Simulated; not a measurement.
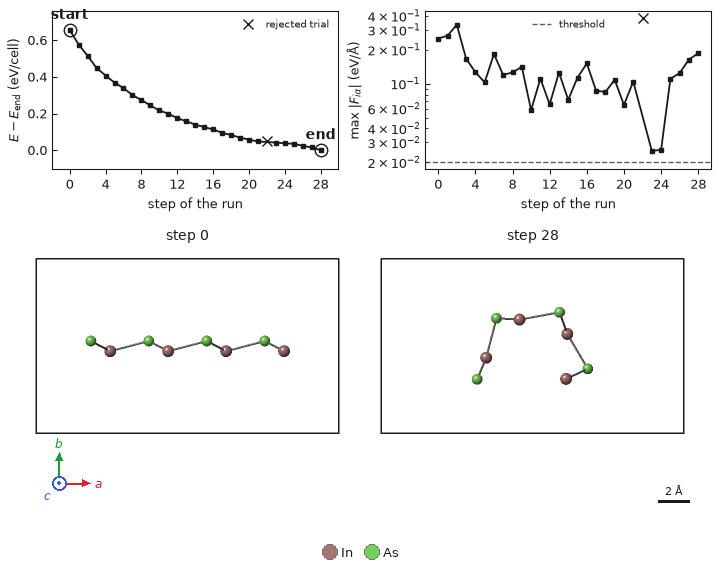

First and last geometry of a relaxation of a wire of composition InAs, with the history of the run. A ball-and-stick model of the cell of the calculation, with the vacuum cut short, seen along the c axis.

Case: zigzag ribbon, 4 formula units a period, edge spins opposed.

The calculation used an electronic-structure code, DFT PBE, scalar-relativistic, plane waves, PAW. Settings: plane-wave cutoff 420 eV; k-point mesh 1 × 1 × 13; occupations gaussian; smearing width 0.05 eV; collinear spin; cell relaxed at fixed a, b, alpha, beta, gamma; force threshold 0.02 eV/Å; at most 45 steps.

### What do the curves and the structures tell?

The run was cut off at its time limit before the relaxation converged, so the last structure is only a point on the way. After 27 accepted moves (28 points after the start) the energy has fallen by 0.656 eV per cell of the calculation. The largest force component goes from 0.25 to 0.19 eV/Å. The line search rejected the trial step at point 22 of the run, counted from 0. The atom that moves furthest relative to the centre of the atoms is an In atom (4.49 Å). Largest moves by element: In 4.49 Å, As 3.67 Å. Along the periodic axis the drawn cell goes c 4.360 → 4.281 Å (−1.8 %). Among the contacts that change: As–In 2.603 → 2.656 Å, As–In 2.603 → 2.630 Å. Bond angles that change, for instance: In–As–In 113.8° → 86.9°, In–As–In 113.8° → 95.2°, In–As–In 113.8° → 96.4°. The program noted that the starting moments weren't kept.

The PBE cell relaxation behind this (8 atoms in its input) was stopped at its time limit after 26 min of wall time on 4 threads of Arm Neoverse V2, with a peak memory of 2.1 GiB. Command: `dft run input.yaml --threads 4 --pin off --max-ram 11264MiB --backend cpu --events-out ev --progress --plain --runs-dir out`. The host was shared, and the program was a development build.
